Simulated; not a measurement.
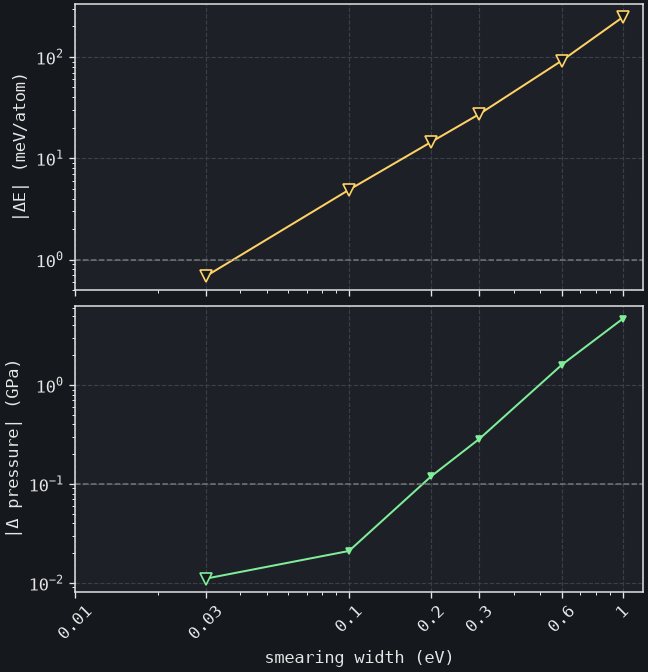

Convergence test: the smearing width is varied and all else is held.
System: Ir (Fm-3m, 1 atom in the cell).
Method: DFT, LDA (PW92), plane waves (420 eV) with PAW, scalar-relativistic; 14×14×14 k-mesh, Gaussian smearing.
ΔE is the free energy less its value at the smallest setting, 0.01 eV.
Dashed lines or grey bands mark the tolerance: 1 meV/atom and 0.1 GPa.
On logarithmic panels, open markers lie below the reference value and filled ones above.

Q: From which setting is the free energy converged to 1 meV/atom?

A: The free energy is within 1 meV/atom of the smallest setting's value from 0.03 eV down. It is off by 250 meV/atom at 1 eV, 27 meV/atom at 0.3 eV and 4.9 meV/atom at 0.1 eV (always below it). The free energy falls with the width because it holds the −TS term of the fractional occupations.

Q: How does the pressure behave (tolerance 0.1 GPa)?

A: The pressure is within 0.1 GPa of the smallest setting's value from 0.1 eV down. It is off by 4.7 GPa at 1 eV, 0.29 GPa at 0.3 eV and 0.12 GPa at 0.2 eV.

Cost: 7 timed runs behind this needed 0.61 to 0.64 s of wall time each (median 0.62 s), on 2 threads of Arm Neoverse V2. Launch command: `dft run input.yaml --threads 2 --pin off --max-ram 5120MiB --backend cpu --events-out ev --progress --plain --runs-dir out`. The hosts were shared, and the program was a development build.
